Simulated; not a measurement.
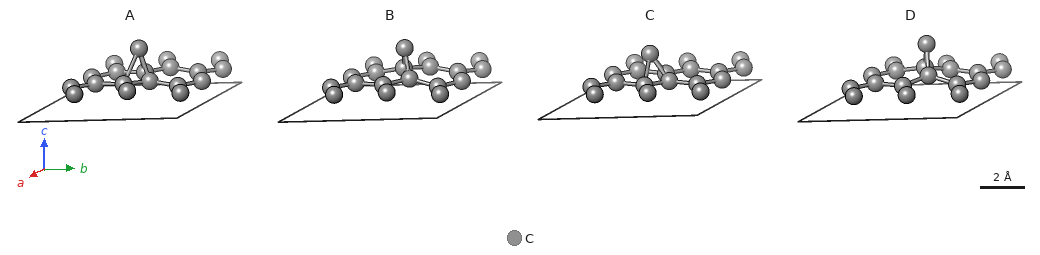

4 geometries from one relaxation of a slab of composition C, in shuffled order. Style: ball-and-stick. Shown: the cell of the calculation, outlined in the plane, without the vacuum (origin shifted), slightly off an axis.

It is C on graphene monolayer, set down by a guess. The run was meant to prepare an end point of a later path (adatom hop) calculation, from a guessed geometry; whether the relaxed structure still is that end point isn't judged here.

These are results of DFT PBE, scalar-relativistic, plane waves, PAW, not measurements. Set-up: plane-wave cutoff 420 eV; k-point mesh 2 × 2 × 1; occupations fermi dirac; smearing width 0.05 eV; collinear spin; atoms relaxed in a fixed cell; force threshold 0.03 eV/Å; at most 60 steps.

Order the frames from highest to lowest energy.

C, A, B, D. They are steps 0, 3, 6, 12, at +1.890 eV per cell of the calculation, +0.385 eV per cell of the calculation, +0.262 eV per cell of the calculation relative to the last. The largest move relative to the structure's centre is that of a C atom, 0.91 Å at 64° to the normal (+c side). The cell doesn't change. Among the contacts that change: C–C 2.082 → 3.039 Å, C–C 1.763 → 2.495 Å, C–C 2.038 → 2.502 Å, C–C 1.710 → 1.518 Å. Among the angles between lasting bonds that change: C–C–C 72.6° → 113.8°, C–C–C 80.5° → 114.3°, C–C–C 133.4° → 113.9°. After 12 geometry steps the energy has fallen by 1.890 eV per cell of the calculation. Largest force component: 4.8 eV/Å at the start, 0.015 eV/Å at the end. The program noted that the starting moments weren't kept. The run may lie on a higher electronic state than the lowest, so the end point isn't shown to be the ground-state structure.

Limits of the set-up: the periodic images lie only 7.4 Å apart, so the values are limited by the cell's size.

Cost: the PBE relaxation behind this (19 atoms in its input) took 2.6 min on 2 threads of Intel Xeon Platinum 8581C (Emerald Rapids), with a peak memory of 1 GiB. Launch command: `dft run input.yaml --threads 2 --pin off --max-ram 5120MiB --backend cpu --events-out ev --progress --plain --runs-dir out`. The host was shared, so the time is rough. The program was a development build.
